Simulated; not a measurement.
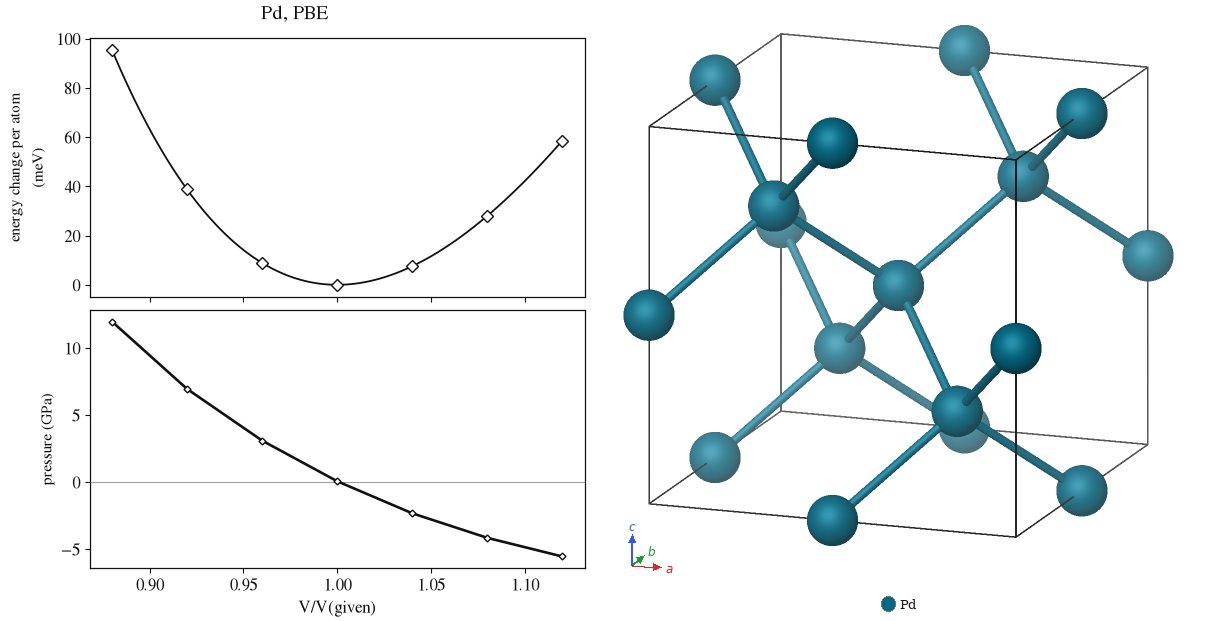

Computed with an electronic-structure code: plane-wave DFT, scalar-relativistic PAW made under PBE with cores redone for the functional, no dispersion; the given relaxed cell is scaled uniformly, energy at zero smearing counts from the unscaled cell, pressure at the given Fermi-Dirac smearing is positive in compression. Level: PBE, spin-polarised. The state reached is ferromagnetic.

- wave cutoff: 420 eV
- smearing width: 0.05 eV
- k mesh: 11×11×11

The given structure:
```yaml
crystal:
  lattice:
    - [0.00000, 2.90425, 2.90425]
    - [2.90425, 0.00000, 2.90425]
    - [2.90425, 2.90425, 0.00000]
  atoms:
    - { symbol: Pd, position: [0.12500, 0.12500, 0.12500] }
    - { symbol: Pd, position: [0.87500, 0.87500, 0.87500] }
```

Caption: Energy change per atom and pressure against V/V(given) for Pd, space group Fd-3m (No. 227). The conventional cell is drawn beside the plot.

V(given) is 24.50 Å³/atom.

A third-order Birch–Murnaghan fit gives V0 = 24.50 Å³/atom, B0 = 66.8 GPa and B′ = 5.1. The energy change per atom is 95.33 meV at V/V(given) 0.88 and 58.54 meV at 1.12; the lowest computed point is at V/V(given) 1.00 (0.00 meV). The pressure falls from 11.97 GPa at V/V(given) 0.88 to −5.54 GPa at 1.12, and changes sign near 1.00.

Limits of the calculation: search for a lower magnetic state is off.

Time and hardware: 7 timed runs behind this (PBE equation of state; inputs of 2 atoms) needed 8.7 to 21 s of wall time each (median 13 s), on one thread of Intel Xeon Platinum 8259CL (Skylake/Cascade Lake). Launch command: `dft run input.yaml --threads 1 --pin off --max-ram 3584MiB --backend cpu --events-out ev --progress --plain --runs-dir out`. The hosts were shared, so the times are rough. The program was a development build.
